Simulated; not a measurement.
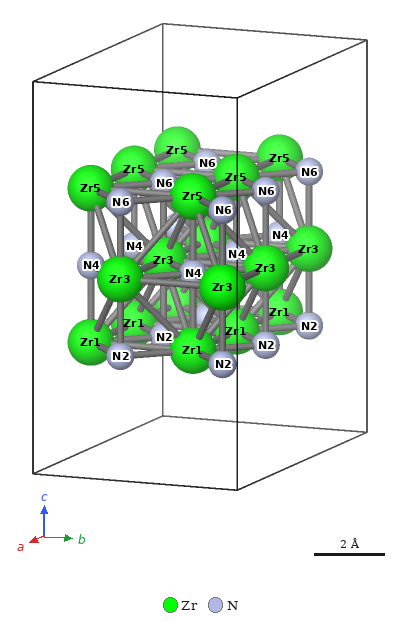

Figure 1. The structure (ball-and-stick view of the 3 × 2 repeat of the cell, with the vacuum cut short, seen slightly off an axis; atoms are numbered from 1 in the order of the input).

## Single-point calculation of ZrN (part 1 of 2)

System: ZrN (slab, 6 atoms in the cell).
Method: DFT, LDA, all-electron LAPW, scalar-relativistic, no spin polarisation.

Figures and captions count atoms from 1; the log counts them from 0 in places.

Input file:
```yaml
crystal:
  lattice:
    - [3.1992014477, 0.0, 0.0]
    - [0.0, 3.1992014477, 0.0]
    - [0.0, 0.0, 20.5244]
  atoms:
    - { symbol: Zr, position: [0.25, 0.25, 0.389781088] }
    - { symbol: "N", position: [0.75, 0.75, 0.389781088] }
    - { symbol: Zr, position: [0.75, 0.75, 0.5] }
    - { symbol: "N", position: [0.25, 0.25, 0.5] }
    - { symbol: Zr, position: [0.25, 0.25, 0.610218912] }
    - { symbol: "N", position: [0.75, 0.75, 0.610218912] }
kpoints:
  mp_grid: { grid: [11, 11, 1] }
scf:
  occupations: { method: fermi_dirac, width: 0.05 }
hamiltonian:
  xc: lda
  pseudopotentials: { kind: all_electron, lapw: { basis_error: 0.001 } }
output:
  forces: true
  stress: true
  eigenvalues: true
  populations: true
  dos: { projected: true, de: 0.2, e_range: [-14, 8] }
efield:
  axis: 3
  amplitude: 0
  dipole_correction: true
```

Launch command:
```bash
dft run input.yaml --threads 2 --pin off --max-ram 4096MiB --backend cpu --events-out ev --progress --plain --runs-dir out
```

What the program printed:
```
Zr: projections on atomic orbitals take those of the free atom 1s2 2s2 2p6 3s2 3p6 3d10 4s2 4p6 4d2 5s2, of charge +0.00 (hamiltonian.pseudopotentials.projection_atoms)
N: projections on atomic orbitals take those of the free atom 1s2 2s2 2p3, of charge +0.00 (hamiltonian.pseudopotentials.projection_atoms)
LAPW: plane waves up to 8.680 Å⁻¹, error target 1.0e-3 eV per atom; small_component_spin mean_spin; N in spheres of 1.044 Å, 7 of its electrons in bands, Dirac shells []; Zr in spheres of 1.218 Å, 30 of its electrons in bands, Dirac shells [] (how accurate: hamiltonian.pseudopotentials.lapw.basis_error, Limitations)
Engine: dft, aarch64-unknown-linux-gnu
Pseudopotentials: kind: all_electron
Pseudopotential: Zr, LAPW, valence charge 30, lapw/all_electron/scalar/gaussian/Zr, Koelling and Harmon's equation, gaussian nucleus
Pseudopotential: N, LAPW, valence charge 7, lapw/all_electron/scalar/gaussian/N, Koelling and Harmon's equation, gaussian nucleus
Functional definition: SPW92
  exchange = slater_x
  correlation = pw_c
Crystal: 6 atoms, lattice volume = 210.065 Å³
Basis set: ecut = 287.0340687949602 eV, 2325 PW (Γ), exchange–correlation at level 2
Bands: 67, of which v1, the nominal top of the filled ones, is band 56 counted from 1 (55 counted from 0)
Symmetry: 8 space group operations
k-points: 21 of 121
Non-local potential: Zr, projectors of the file, none
Non-local potential: N, projectors of the file, none
Initial density: superposition of atomic densities (neutral atoms: chi_scale 0, normalization atom)
Initial wavefunctions: plane waves of lowest kinetic energy (no species holds an atomic orbital)
Functional: x = slater, c = lda
iter 1 solved again at ethr=2.35e-2 eV; its pass at ethr=1.00e-1 eV (dr2=2.61e1 eV) is discarded
SCF iter   1: F=—  HF=-297921.605463 eV  |F-HF|=—  |Δ(HF+E_count)|=         —  Δρ=7.45e-2  dr2=2.61e1  ethr=2.35e-2  p=-0.000 e·Å  D=-5.08e-15 V/Å  ΔV_dip=0.00 eV  dr2_dipole=5.91e-14  V_vac-E_F(+/−)=7.75/7.75 eV  ⟨swp⟩=2.0  Hψ=8937  notcnv=0
efield: sawtooth ramp at fractional position 0.9500 (placed from the atoms, in the widest stretch of the axis that holds none; the zero of the levels goes with the place), width 0.1000; the density the first Hamiltonian is built on has a dipole p = -0.000 e·Å; the dipole correction subtracts the counter field D = -1.92e-13 V/Å, which shifts the + side's vacuum level by +0.00 eV against the − side's; the planar-averaged density in the ramp window peaks in size at 2.5e-6 e/Å³
preconditioner: auto → LDOS  [metal: Δε(μ)=0.025 eV  Ē_g=11.492 eV  σ=0.050 eV  W_gap=0.12  n_scr=52 (ndim 8)  ℏωp=13.3 eV  f_vac=0.596  D(μ)=2.25/eV (n_scr^D=8)  β→1.0]
SCF iter   2: F=—  HF=-297924.787318 eV  |F-HF|=—  |Δ(HF+E_count)|=    3.18e0  Δρ=8.03e-2  dr2=1.16e2  ethr=2.35e-2  p=-0.000 e·Å  D=-1.62e-6 V/Å  ΔV_dip=0.00 eV  dr2_dipole=3.13e-9  V_vac-E_F(+/−)=-0.82/-0.82 eV  ⟨swp⟩=5.6  Hψ=4241  notcnv=0  defer=5  recentre
SCF iter   3: F=—  HF=-297913.521244 eV  |F-HF|=—  |Δ(HF+E_count)|=    1.13e1  Δρ=2.59e-2  dr2=5.46e0  ethr=2.35e-2  p=0.000 e·Å  D=2.89e-8 V/Å  ΔV_dip=-0.00 eV  dr2_dipole=6.48e-11  V_vac-E_F(+/−)=5.26/5.26 eV  ⟨swp⟩=3.1  Hψ=4391  notcnv=0
SCF iter   4: F=—  HF=-297912.509231 eV  |F-HF|=—  |Δ(HF+E_count)|=    1.01e0  Δρ=6.81e-3  dr2=9.74e-1  ethr=4.92e-3  p=0.000 e·Å  D=2.79e-6 V/Å  ΔV_dip=-0.00 eV  dr2_dipole=1.01e-10  V_vac-E_F(+/−)=6.83/6.83 eV  ⟨swp⟩=2.8  Hψ=4480  notcnv=0
SCF iter   5: F=—  HF=-297912.324487 eV  |F-HF|=—  |Δ(HF+E_count)|=         —  Δρ=2.89e-3  dr2=2.70e-1  ethr=8.77e-4  p=0.000 e·Å  D=1.90e-6 V/Å  ΔV_dip=-0.00 eV  dr2_dipole=2.36e-11  V_vac-E_F(+/−)=5.60/5.60 eV  ⟨swp⟩=2.9  Hψ=4629  notcnv=0
the basis was enlarged: its passes take 605.0 KiB over the memory plan, 2 of 2 planned eigensolver slots
SCF iter   6: F=—  HF=-297912.254072 eV  |F-HF|=—  |Δ(HF+E_count)|=   7.04e-2  Δρ=1.47e-3  dr2=6.74e-2  ethr=2.43e-4  p=0.000 e·Å  D=1.06e-6 V/Å  ΔV_dip=-0.00 eV  dr2_dipole=1.02e-11  V_vac-E_F(+/−)=4.39/4.39 eV  ⟨swp⟩=3.0  Hψ=4708  notcnv=0
SCF iter   7: F=—  HF=-297912.235997 eV  |F-HF|=—  |Δ(HF+E_count)|=   1.81e-2  Δρ=4.87e-4  dr2=1.00e-2  ethr=6.07e-5  p=0.000 e·Å  D=2.61e-7 V/Å  ΔV_dip=-0.00 eV  dr2_dipole=6.96e-12  V_vac-E_F(+/−)=2.80/2.80 eV  ⟨swp⟩=3.6  Hψ=4995  notcnv=0
SCF iter   8: F=—  HF=-297912.234718 eV  |F-HF|=—  |Δ(HF+E_count)|=   1.28e-3  Δρ=2.71e-4  dr2=3.06e-3  ethr=9.01e-6  p=0.000 e·Å  D=2.73e-7 V/Å  ΔV_dip=-0.00 eV  dr2_dipole=5.59e-12  V_vac-E_F(+/−)=2.87/2.87 eV  ⟨swp⟩=2.5  Hψ=4292  notcnv=0
SCF iter   9: F=—  HF=-297912.234260 eV  |F-HF|=—  |Δ(HF+E_count)|=   4.58e-4  Δρ=1.15e-4  dr2=4.71e-4  ethr=2.76e-6  p=0.000 e·Å  D=1.04e-7 V/Å  ΔV_dip=-0.00 eV  dr2_dipole=4.12e-13  V_vac-E_F(+/−)=2.99/2.99 eV  ⟨swp⟩=3.0  Hψ=4445  notcnv=0
iter 10 solved again at ethr=4.99e-9 eV; its pass at ethr=4.25e-7 eV (dr2=5.54e-6 eV) is discarded
SCF iter  10: F=—  HF=-297912.234304 eV  |F-HF|=—  |Δ(HF+E_count)|=   4.33e-5  Δρ=1.96e-5  dr2=5.57e-6  ethr=4.99e-9  p=0.000 e·Å  D=2.77e-8 V/Å  ΔV_dip=-0.00 eV  dr2_dipole=1.32e-14  V_vac-E_F(+/−)=3.07/3.07 eV  ⟨swp⟩=2.4  Hψ=7441  notcnv=0
SCF iter  11: F=—  HF=-297912.234315 eV  |F-HF|=—  |Δ(HF+E_count)|=   1.18e-5  Δρ=5.10e-6  dr2=2.57e-7  ethr=4.99e-9  p=-0.000 e·Å  D=-4.78e-9 V/Å  ΔV_dip=0.00 eV  dr2_dipole=2.24e-14  V_vac-E_F(+/−)=3.07/3.07 eV  ⟨swp⟩=3.0  Hψ=4295  notcnv=0
SCF iter  12: F=-297912.234316 eV  HF=-297912.234316 eV  |F-HF|=6.58e-9  |Δ(HF+E_count)|=   4.01e-7  Δρ=1.36e-6  dr2=1.37e-8  ethr=2.31e-10  p=0.000 e·Å  D=1.73e-9 V/Å  ΔV_dip=-0.00 eV  dr2_dipole=4.45e-16  V_vac-E_F(+/−)=3.08/3.08 eV  ⟨swp⟩=3.0  Hψ=4487  notcnv=0
SCF 1 converged in 12 iterations: F = -297912.234316 eV  dr2 = 1.37e-8
```

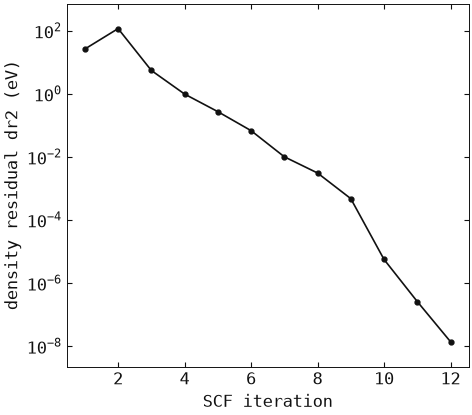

Figure 2. Convergence of the self-consistent field: density residual dr2 against the SCF iteration. The residual comes down, with one marked jump up, by a factor of about 4, at step 2.

```
SCF converged after 12 iterations
Free energy (F): -297912.234316 eV
Harris-Foulkes:  -297912.234316 eV  (|F-HF|=6.58e-9)
Internal energy: -297912.214785 eV  (E = F + TS)
E sigma→0 (E₀):  -297912.224551 eV
Entropy (-TS):   -0.019531 eV (-3.255 meV/atom)
Fermi energy:    4.666325 eV
Dipole field:    D = 0.000000 V/Å  (p = 0.000000 e·Å, saw-weighted, corrected)
Work function:   Φ+ = 3.0766 eV   Φ− = 3.0766 eV
Levels:          The Fermi level and band energies are counted from a zero that moves with the ramp; work functions are not
--- Per-component energies (eV) ---
  E_band       = -15787.987622
  E_kinetic    = 307441.160689
  E_xc         = -9542.917602
  E_efield     = 0.000000  (sawtooth field / dipole correction)
  E_electrostatic = -595810.457872  (all electrons and nuclei)
  E_smearing   = -0.019531  (= −TS)
  E_closure    = 0.000000  (closes the sum)
  E_atoms      = -297851.052943  (free atoms, spherical and without spin; not in F)
  Σ components = -297912.234316   (vs F -297912.234316, Δ=0.00e0)
  Basis errors (estimates in eV, not in F): energy 4.3e-4 per atom: plane waves 3.9e-4 (2.4e-4 summed), levels above the bands 2.5e-30, relativity 9.8e-9, radial functions 3.2e-5, core shells 2.2e-10; eigenvalues (radial functions only) 5.2e-6; not estimated: angular momenta, meshes, grids; target (lapw.basis_error) 1.0e-3; muffin-tin radii N 1.044 Å, Zr 1.218 Å
--- Forces (eV/Å), atoms counted from 1 ---
  atom   1  Zr     0.00000000    -0.00000000     1.52711777
  atom   2  N     -0.00000000    -0.00000000    -0.76509441
  atom   3  Zr    -0.00000000     0.00000000    -0.00000019
  atom   4  N     -0.00000000    -0.00000000    -0.00000001
  atom   5  Zr    -0.00000000     0.00000000    -1.52711765
  atom   6  N      0.00000000     0.00000000     0.76509449
  max |Σ_I F_I| component: 1.06e-8 eV/Å
--- Stress (GPa, compression-positive) ---
       -4.554985       0.000000       0.000000
        0.000000      -4.554985       0.000000
        0.000000       0.000000      -2.630369
  P = ⅓ Tr σ = -3.9134 GPa (-39.134 kbar)
--- Band table (eV; the first three rows and the last of 21) ---
  k-point 0: bands = ["-393.7187", "-393.7187", "-393.1132", "-369.7377", "-369.0374", "-369.0374", "-307.3536", "-307.3536", "-307.2914", "-307.2914", "-307.2914", "-307.2914", "-306.7103", "-306.7103", "-306.7006", "-165.1574", "-165.1574", "-165.1425", "-165.1425", "-165.1425", "-165.1425", "-165.0982", "-165.0982", "-165.0960", "-165.0960", "-164.5296", "-164.5243", "-164.5193", "-164.5193", "-164.5177", "-44.9608", "-44.9473", "-44.4894", "-23.4687", "-23.2987", "-22.8233", "-22.8233", "-22.7629", "-22.7629", "-22.5842", "-22.4163", "-22.4163", "-11.3119", "-10.6069", "-10.2533", "-0.8896", "-0.1527", "1.0398", "1.1439", "1.1439", "1.3533", "1.8404", "1.8404", "2.2522", "2.2522", "2.4455", "3.6307", "4.1902", "5.1553", "5.1553", "5.3721", "6.5124", "6.9382", "6.9382", "7.1082", "7.1703", "7.7167"]
  k-point 1: bands = ["-393.7187", "-393.7187", "-393.1132", "-369.7377", "-369.0374", "-369.0374", "-307.3536", "-307.3536", "-307.2914", "-307.2914", "-307.2914", "-307.2914", "-306.7103", "-306.7103", "-306.7006", "-165.1574", "-165.1574", "-165.1425", "-165.1425", "-165.1425", "-165.1425", "-165.0982", "-165.0982", "-165.0960", "-165.0960", "-164.5296", "-164.5243", "-164.5193", "-164.5193", "-164.5177", "-44.9554", "-44.9429", "-44.4858", "-23.4565", "-23.3130", "-22.8753", "-22.8580", "-22.8120", "-22.7555", "-22.5490", "-22.4690", "-22.4124", "-11.1973", "-10.5007", "-10.1446", "-0.9452", "-0.2575", "0.5090", "0.8561", "0.9342", "1.2424", "1.4336", "1.5280", "1.8702", "2.3233", "3.0616", "4.0413", "4.2843", "5.0187", "5.1756", "5.5630", "6.8646", "6.9316", "7.1682", "7.2683", "7.6974", "7.9995"]
```

Run time: the run behind this (6 atoms in its input) took 96 s of wall time on 2 threads of Arm Neoverse V2, with a peak memory of 0.75 GiB. The host was shared, and the program was a development build.
